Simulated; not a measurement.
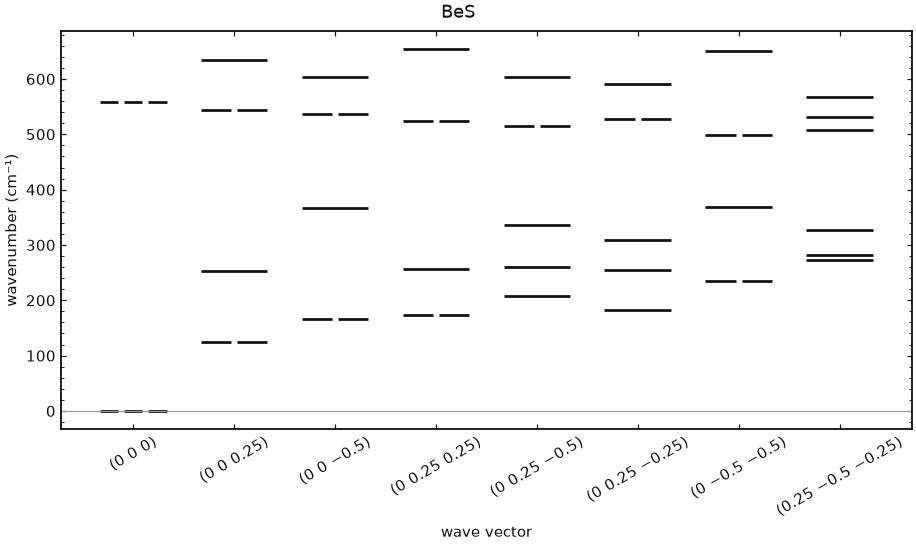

The picture above shows the phonon frequencies at several wave vectors (in fractions of the reciprocal vectors of the given cell) for BeS, space group F-43m (No. 216) (cell built by us, not taken from a database). Imaginary frequencies are drawn as negative.

The given structure:
```
CELL_PARAMETERS angstrom
0.00000 2.43811 2.43811
2.43811 0.00000 2.43811
2.43811 2.43811 0.00000
ATOMIC_POSITIONS crystal
Be 0.75000 0.75000 0.75000
S 0.00000 0.00000 0.00000
```

Calculation: harmonic phonon frequencies at the irreducible points of a q mesh with atoms at rest in the given cell, q in fractions of the reciprocal cell vectors, no long-range term at q = 0, imaginary frequencies are negative, the first points where there are many; plane waves with PAW datasets. Level: PBE, no spin polarisation.

```
      setting            value
  wave cutoff           420 eV
       k mesh            8×8×8
  occupations            fixed
     pressure            0 GPa
phonon method  linear response
       q mesh            4×4×4
```

**Is the structure dynamically stable by these modes?**

No frequency is imaginary, so the structure is stable to these displacements at the wave vectors computed.

**Where does the highest mode lie?**

The highest mode among the wave vectors computed lies at 653.6 cm⁻¹, at (0 0.25 0.25) (at the zone centre itself the field of polar modes is left out).

Cost: the PBE phonon run behind this needed 92 s of wall time on one thread of Arm Neoverse V1, with a peak memory of 0.56 GiB. Launch command: `dft run input.yaml --threads 1 --pin off --max-ram 2560MiB --backend cpu --events-out ev --progress --plain --runs-dir out`. The host was shared, so the time is rough. The program was a development build.
